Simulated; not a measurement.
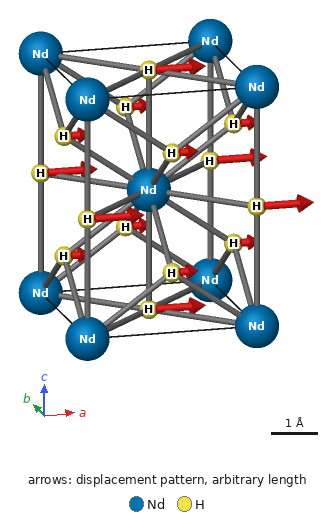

Normal modes of solid NdH₃ (a generated structure), space group I4/mmm (No. 139), at the zone centre. The optical levels lie at 207i (×2), 206i, 971 (×3), 974 (×3) cm⁻¹. One mode is drawn. The red arrows are the displacements of the atoms (eigenvector over the root of the mass), of arbitrary overall length and sign. Style: ball-and-stick. Shown: the conventional cell (2 times the calculation's cell), slightly off an axis. Lengths and directions refer to the drawn axes.

Method: DFT PBE, scalar-relativistic, plane waves, PAW; 4f electrons in the core of a trivalent norm-conserving potential. (plane-wave cutoff 660 eV; k-point mesh 18 × 18 × 18; occupations fermi dirac; smearing width 0.15 eV; no spin polarisation)

The frequencies depend somewhat on the k-mesh and the smearing.

To which level does it belong?

Answer. The level at 207i cm⁻¹. This is the E_u mode (doubly degenerate; one member of the set is drawn), the lowest optical level, infrared-active by symmetry. The Nd atoms hardly move; the kinetic energy is shared as H 98 %, Nd 2 %. In this calculation the crystal has no gap, so free carriers would screen its infrared response. The frequency is imaginary, so the structure is unstable against this distortion. Freezing in the drawn pattern lowers the space group from I4/mmm to Imm2 (No. 44).

The PBE phonon run behind this took 20 min of wall time on one thread of Intel Xeon at 2.5 GHz (Skylake/Cascade Lake), with a peak memory of 1.9 GiB. Command: `dft run input.yaml --threads 1 --pin off --max-ram 2560MiB --backend cpu --events-out ev --progress --plain --runs-dir out`. The host was shared, so the time is rough. The program was a development build.
